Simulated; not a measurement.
System: CaF₂, space group Fm-3m (No. 225) (cell built by us, not taken from a database).

Input file:
```
crystal:
  lattice:
    - [0.0, 2.7739848333, 2.7739848333]
    - [2.7739848333, 0.0, 2.7739848333]
    - [2.7739848333, 2.7739848333, 0.0]
  atoms:
    - { symbol: Ca, position: [0.0, 0.0, 0.0] }
    - { symbol: F, position: [0.25, 0.25, 0.25] }
    - { symbol: F, position: [0.75, 0.75, 0.75] }
kpoints:
  mp_grid: { grid: [6, 6, 6] }
hamiltonian:
  xc: r2scan
scf:
  occupations: { method: fixed }
dielectric: {}
```

Launched with:
```bash
dft run input.yaml --threads 2 --pin off --max-ram 20275MiB --backend cpu --events-out ev --progress --plain --runs-dir out
```

Computed with an electronic-structure code: Born effective charges by linear response at the zone centre, in units of the proton charge, Cartesian axes of the given cell; DFT, r2SCAN, plane waves, PAW. Level: r2SCAN, no spin polarisation.

- periodic directions: 3
- potentials: PAW
- wave cutoff: 500 eV
- k mesh: 6×6×6

Predict the mean Born effective charge of each atom. The cases: Ca; F 1; F 2.

The largest in size is that of Ca, 2.33 e, and the charges add up to 0.00 e. The charges are isotropic.

| atom | mean Born effective charge (e) |
| --- | --- |
| Ca | 2.334 |
| F 1 | −1.167 |
| F 2 | −1.167 |

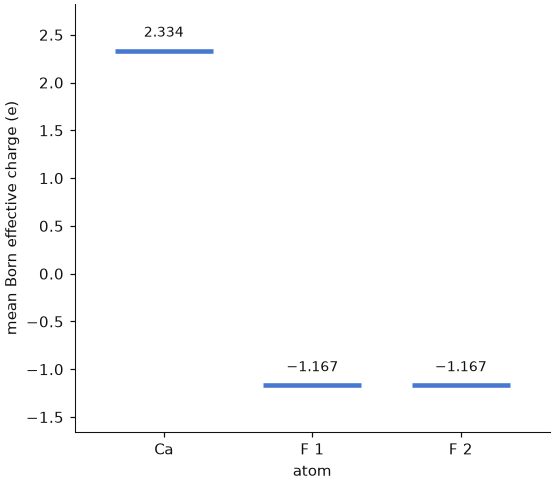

The run behind this (3 atoms in its input) took 5.4 s of wall time on 2 threads of AMD EPYC 7R13 (Zen 3), with a peak memory of 0.87 GiB. The host was shared with other jobs. The program was a development build.
